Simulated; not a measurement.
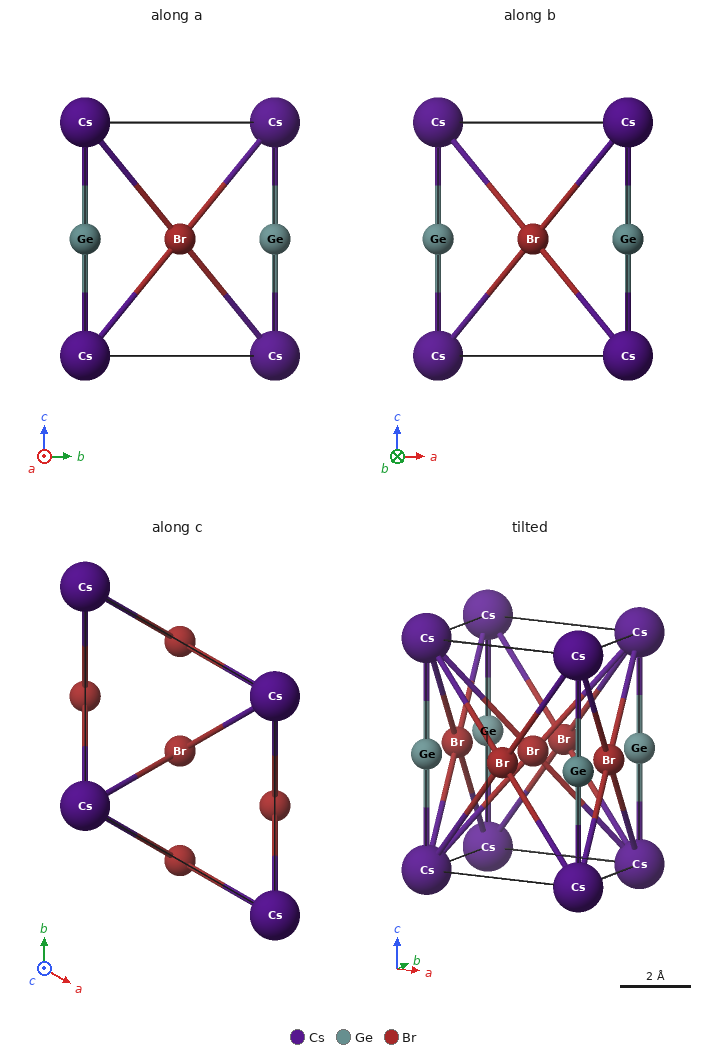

The image is a ball-and-stick drawing of a crystal, viewed along the a axis, along the b axis, along the c axis and slightly off an axis. The parallelepiped is the conventional unit cell.

Lattice parameters: a = 6.348 Å, b = 6.348 Å, c = 6.758 Å, α = 90.00°, β = 90.00°, γ = 120.00°.

**Write the structure as a table of Wyckoff sites.**

Space group P6/mmm (No. 191).
```csv
atom,site,x,y,z
Cs,1a,0.0000,0.0000,0.0000
Ge,1b,0.0000,0.0000,0.5000
Br,3g,0.5000,0.0000,0.5000
```

It goes back to a random cell made by a generator, so it need not be a real form of the compound. It is drawn as it came out of a relaxation with DFT PBE, scalar-relativistic, plane waves, PAW.

Time and hardware: the PBE cell relaxation behind this (5 atoms in its input) took 49 s (wall time) on one thread of Arm Neoverse V1, with a peak memory of 0.54 GiB. The host was shared, so the time is rough. The program was a development build.
